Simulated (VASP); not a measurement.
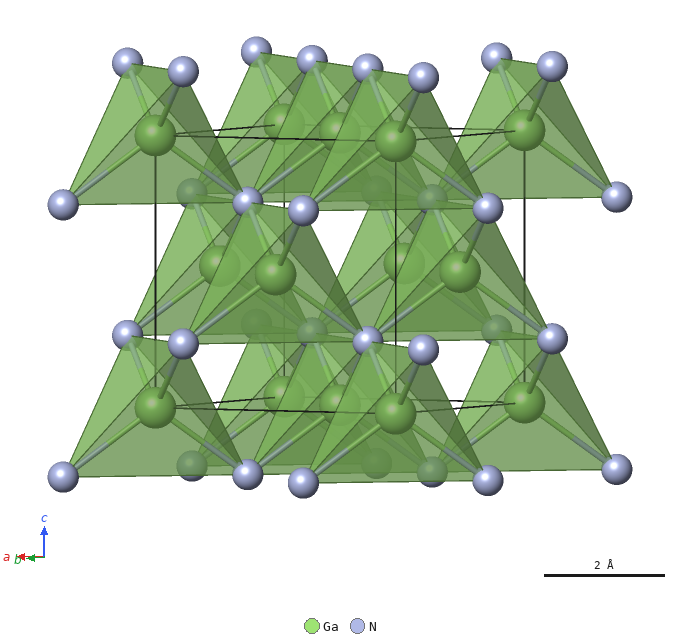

**Figure 1.** The structure as given in the input (polyhedral view of the cell 4 times as large as that of the calculation, set on its symmetry axes, seen at an oblique angle; polyhedra are completed across the faces of the cell).

Geometry relaxation of GaN

System: GaN (2 atoms in the cell).
Method: DFT, plane waves, PAW, settings varied from a PBEsol run (VASP 6.6.1).

The structure was built on a prototype by a generator. The geometry comes from this level: PBE.

INCAR:
```
ENCUT = 600.000000
SIGMA = 0.020000
EDIFF = 1.00e-07
EDIFFG = -5.00e-03
PREC = Accurate
IBRION = 2
ISMEAR = -1
NBANDS = 16
NELM = 120
NSW = 40
LASPH = .TRUE.
LCHARG = .FALSE.
LWAVE = .FALSE.
LREAL = .FALSE.
ISIF = 4
GGA = 91
```

KPOINTS:
```
KPOINTS created by Atomic Simulation Environment
0
Monkhorst-Pack
8 8 8
0 0 0
```

POSCAR:
```
Ga N
 1.0000000000000000
     0.0000000000000000    2.2741788659219644    2.2741788659219644
     2.2741788659219644    0.0000000000000000    2.2741788659219644
     2.2741788659219644    2.2741788659219644    0.0000000000000000
 Ga  N
   1   1
Cartesian
  0.0000000000000000  0.0000000000000000  0.0000000000000000
  1.1370894329609822  1.1370894329609822  1.1370894329609822
```

Hardware: 1 CPU thread, shared host.

Run as:
```bash
mpirun -np 1 vasp_std
```

OSZICAR:
```
N       E                     dE             d eps       ncg     rms          rms(c)
DAV:   1     0.889861532586E+02    0.88986E+02   -0.10139E+04  2104   0.221E+03
DAV:   2    -0.738409877001E+01   -0.96370E+02   -0.89980E+02  2144   0.354E+02
DAV:   3    -0.141921063785E+02   -0.68080E+01   -0.67743E+01  2256   0.784E+01
DAV:   4    -0.142753452227E+02   -0.83239E-01   -0.83223E-01  2384   0.951E+00
DAV:   5    -0.142764658717E+02   -0.11206E-02   -0.11206E-02  2328   0.100E+00    0.773E+00
DAV:   6    -0.122562915893E+02    0.20202E+01   -0.51032E+00  2904   0.403E+01    0.266E+00
DAV:   7    -0.122571750659E+02   -0.88348E-03   -0.32400E-01  2064   0.683E+00    0.172E+00
DAV:   8    -0.122496913779E+02    0.74837E-02   -0.65251E-02  2288   0.327E+00    0.821E-01
DAV:   9    -0.122451204124E+02    0.45710E-02   -0.14463E-02  2968   0.264E+00    0.221E-01
DAV:  10    -0.122454543198E+02   -0.33391E-03   -0.13253E-03  2088   0.508E-01    0.101E-01
DAV:  11    -0.122453663452E+02    0.87975E-04   -0.26250E-04  3072   0.290E-01    0.544E-03
DAV:  12    -0.122453705347E+02   -0.41895E-05   -0.27503E-05  2096   0.556E-02    0.529E-03
DAV:  13    -0.122453704785E+02    0.56190E-07   -0.82481E-07  2440   0.133E-02
   1 F= -.12245370E+02 E0= -.12245370E+02  d E =-.122454E+02
```

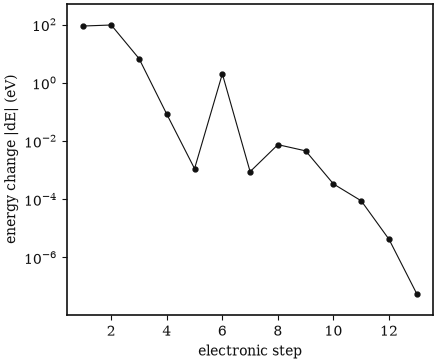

**Figure 2.** Convergence of the self-consistent field: energy change |dE| against the electronic step. It takes 13 electronic steps. The density is held fixed in the first few steps, and dE rises again when its update begins.

Parts of OUTCAR:
```
k-points           NKPTS =     60   k-points in BZ     NKDIM =     60   number of bands    NBANDS=     16

   NELECT =      18.0000    total number of electrons

   dimension x,y,z NGX =    28 NGY =   28 NGZ =   28
   dimension x,y,z NGXF=    56 NGYF=   56 NGZF=   56

  energy-cutoff  :      600.00
  volume of cell :       23.52
      direct lattice vectors                 reciprocal lattice vectors
     0.000000000  2.274178866  2.274178866    -0.219859575  0.219859575  0.219859575
     2.274178866  0.000000000  2.274178866     0.219859575 -0.219859575  0.219859575
     2.274178866  2.274178866  0.000000000     0.219859575  0.219859575 -0.219859575

 k-points in reciprocal lattice and weights: KPOINTS created by Atomic Simulation Env
   0.06250000  0.06250000  0.06250000       0.004
   0.18750000  0.06250000  0.06250000       0.012
   0.31250000  0.06250000  0.06250000       0.012
   0.43750000  0.06250000  0.06250000       0.012
  -0.43750000  0.06250000  0.06250000       0.012
  -0.31250000  0.06250000  0.06250000       0.012
  -0.18750000  0.06250000  0.06250000       0.012
  -0.06250000  0.06250000  0.06250000       0.012
   0.18750000  0.18750000  0.06250000       0.012
   0.31250000  0.18750000  0.06250000       0.023
   0.43750000  0.18750000  0.06250000       0.023
  -0.43750000  0.18750000  0.06250000       0.023
  -0.31250000  0.18750000  0.06250000       0.023
  -0.18750000  0.18750000  0.06250000       0.023
  -0.06250000  0.18750000  0.06250000       0.023
   0.31250000  0.31250000  0.06250000       0.012
   0.43750000  0.31250000  0.06250000       0.023
  -0.43750000  0.31250000  0.06250000       0.023
  -0.31250000  0.31250000  0.06250000       0.023
  -0.18750000  0.31250000  0.06250000       0.023
  -0.06250000  0.31250000  0.06250000       0.023
   0.43750000  0.43750000  0.06250000       0.012
  -0.43750000  0.43750000  0.06250000       0.023
  -0.31250000  0.43750000  0.06250000       0.023
  -0.18750000  0.43750000  0.06250000       0.023
  -0.06250000  0.43750000  0.06250000       0.023
  -0.43750000 -0.43750000  0.06250000       0.012
  -0.31250000 -0.43750000  0.06250000       0.023
  -0.18750000 -0.43750000  0.06250000       0.023
  -0.31250000 -0.31250000  0.06250000       0.012
  -0.18750000 -0.31250000  0.06250000       0.023
  -0.18750000 -0.18750000  0.06250000       0.012
   0.18750000  0.18750000  0.18750000       0.004
   0.31250000  0.18750000  0.18750000       0.012
   0.43750000  0.18750000  0.18750000       0.012
  -0.43750000  0.18750000  0.18750000       0.012
  -0.31250000  0.18750000  0.18750000       0.012
  -0.18750000  0.18750000  0.18750000       0.012
   0.31250000  0.31250000  0.18750000       0.012
   0.43750000  0.31250000  0.18750000       0.023
  -0.43750000  0.31250000  0.18750000       0.023
  -0.31250000  0.31250000  0.18750000       0.023
  -0.18750000  0.31250000  0.18750000       0.023
   0.43750000  0.43750000  0.18750000       0.012
  -0.43750000  0.43750000  0.18750000       0.023
  -0.31250000  0.43750000  0.18750000       0.023
  -0.18750000  0.43750000  0.18750000       0.023
  -0.43750000 -0.43750000  0.18750000       0.012
  -0.31250000 -0.43750000  0.18750000       0.023
  -0.31250000 -0.31250000  0.18750000       0.012
   0.31250000  0.31250000  0.31250000       0.004
   0.43750000  0.31250000  0.31250000       0.012
  -0.43750000  0.31250000  0.31250000       0.012
  -0.31250000  0.31250000  0.31250000       0.012
   0.43750000  0.43750000  0.31250000       0.012
  -0.43750000  0.43750000  0.31250000       0.023
  -0.31250000  0.43750000  0.31250000       0.023
  -0.43750000 -0.43750000  0.31250000       0.012
   0.43750000  0.43750000  0.43750000       0.004
  -0.43750000  0.43750000  0.43750000       0.012

 E-fermi :   5.3480

 k-point     1 :       0.0625    0.0625    0.0625
  band No.  band energies     occupation
      1     -10.7108      2.00000
      2      -8.5320      2.00000
      3      -8.5320      2.00000
      4      -8.5215      2.00000
      5      -8.2458      2.00000
      6      -8.2458      2.00000
      7       4.3945      2.00000
      8       4.8844      2.00000
      9       4.8844      2.00000
     10       6.9251      0.00000
     11      14.8322      0.00000
     12      15.1155      0.00000
     13      15.1155      0.00000
     14      22.3938      0.00000
     15      22.8273      0.00000
     16      22.8273      0.00000

 k-point     2 :       0.1875    0.0625    0.0625
  band No.  band energies     occupation
      1     -10.5137      2.00000
      2      -8.5114      2.00000
      3      -8.5031      2.00000
      4      -8.4232      2.00000
      5      -8.2539      2.00000
      6      -8.2382      2.00000
      7       2.9315      2.00000
      8       4.4249      2.00000
      9       4.7953      2.00000
     10       8.0713      0.00000
     11      14.0675      0.00000
     12      15.3542      0.00000
     13      15.3573      0.00000
     14      21.0157      0.00000
     15      21.3516      0.00000
     16      23.2057      0.00000

 k-point     3 :       0.3125    0.0625    0.0625
  band No.  band energies     occupation
      1     -10.1877      2.00000
      2      -8.4736      2.00000
      3      -8.4697      2.00000
      4      -8.2496      2.00000
      5      -8.2381      2.00000
      6      -8.0224      2.00000
      7       0.7549      2.00000
      8       3.9842      2.00000
      9       4.4627      2.00000
     10       9.1536      0.00000
     11      13.4245      0.00000
     12      15.2895      0.00000
     13      15.5357      0.00000
     14      20.8578      0.00000
     15      20.9205      0.00000
     16      22.8453      0.00000

 k-point     4 :       0.4375    0.0625    0.0625
  band No.  band energies     occupation
      1      -9.9918      2.00000
      2      -8.4565      2.00000
      3      -8.4533      2.00000
      4      -8.2220      2.00000
      5      -8.2125      2.00000
      6      -7.3021      2.00000
      7      -1.1815      2.00000
      8       3.7334      2.00000
      9       4.1085      2.00000
     10       9.5788      0.00000
     11      13.2876      0.00000
     12      15.1372      0.00000
     13      15.3359      0.00000
     14      20.6868      0.00000
     15      22.6005      0.00000
     16      23.8115      0.00000

 k-point     5 :      -0.4375    0.0625    0.0625
  band No.  band energies     occupation
      1      -9.9520      2.00000
      2      -8.4563      2.00000
      3      -8.4490      2.00000
      4      -8.2119      2.00000
      5      -8.2013      2.00000
      6      -6.9570      2.00000
      7      -1.8416      2.00000
      8       3.7552      2.00000
      9       3.9173      2.00000
     10       9.6281      0.00000
     11      13.2601      0.00000
     12      15.1135      0.00000
     13      15.2833      0.00000
     14      20.6622      0.00000
     15      23.7099      0.00000
     16      24.3458      0.00000

 [... the levels of 54 k-points are left out ...]

 k-point    60 :      -0.4375    0.4375    0.4375
  band No.  band energies     occupation
      1      -9.9268      2.00000
      2      -8.4528      2.00000
      3      -8.4286      2.00000
      4      -8.2270      2.00000
      5      -8.2097      2.00000
      6      -6.8730      2.00000
      7      -1.6846      2.00000
      8       3.0504      2.00000
      9       3.8063      2.00000
     10      10.2383      0.00000
     11      12.7213      0.00000
     12      15.0434      0.00000
     13      15.5983      0.00000
     14      21.2419      0.00000
     15      23.7162      0.00000
     16      23.7234      0.00000

  Total       -0.0244404     -0.0244404     -0.0244404      0.0000000      0.0000000      0.0000000
  in kB       -1.6646176     -1.6646176     -1.6646176      0.0000000      0.0000000      0.0000000
  external PRESSURE =      -1.6646176 kB  Pullay stress =       0.0000000 kB

 POSITION                                       TOTAL-FORCE (eV/Angst)
 -----------------------------------------------------------------------------------
      0.00000      0.00000      0.00000        -0.000000     -0.000000     -0.000000
      1.13709      1.13709      1.13709         0.000000      0.000000      0.000000
 -----------------------------------------------------------------------------------
    total drift:                                0.000001      0.000001      0.000001

  FREE ENERGIE OF THE ION-ELECTRON SYSTEM (eV)
  ---------------------------------------------------
  free  energy   TOTEN  =       -12.2453704785 eV

  energy  without entropy=      -12.2453704785  energy(sigma->0) =      -12.24537048
```

CONTCAR:
```
Ga N
   1.00000000000000
     0.0000000000000000    2.2741788659219644    2.2741788659219644
     2.2741788659219644    0.0000000000000000    2.2741788659219644
     2.2741788659219644    2.2741788659219644    0.0000000000000000
  Ga              N
     1     1
Direct
     0.0000000000000000    0.0000000000000000    0.0000000000000000
     0.2500000000000000    0.2500000000000000    0.2500000000000000

  0.00000000E+00  0.00000000E+00  0.00000000E+00
  0.00000000E+00  0.00000000E+00  0.00000000E+00
```

Summary:

```json
{"quantity": "outcome", "value": "converged"}
{"quantity": "space group (tolerance 0.01 Å)", "value": "F-43m (216)"}
{"quantity": "electrons treated", "value": "18"}
{"quantity": "free energy", "value": "−12.2454 eV"}
{"quantity": "Fermi energy", "value": "5.348 eV"}
{"quantity": "pressure", "value": "−0.17 GPa"}
{"quantity": "final volume", "value": "23.52 Å³"}
{"quantity": "largest force (length of the vector) at the end", "value": "under 0.001 eV/Å"}
{"quantity": "final cell", "value": "a = 3.216 Å, b = 3.216 Å, c = 3.216 Å, α = 60.00°, β = 60.00°, γ = 60.00°"}
{"quantity": "wall time", "value": "13 s"}
{"quantity": "peak memory", "value": "0.17 GiB"}
```

Notes:

Settings noted for this run: ISIF = 4; GGA = 91; METAGGA = null.

Hardware: one MPI rank of Intel Xeon 6975P-C. The machine was shared with other jobs.
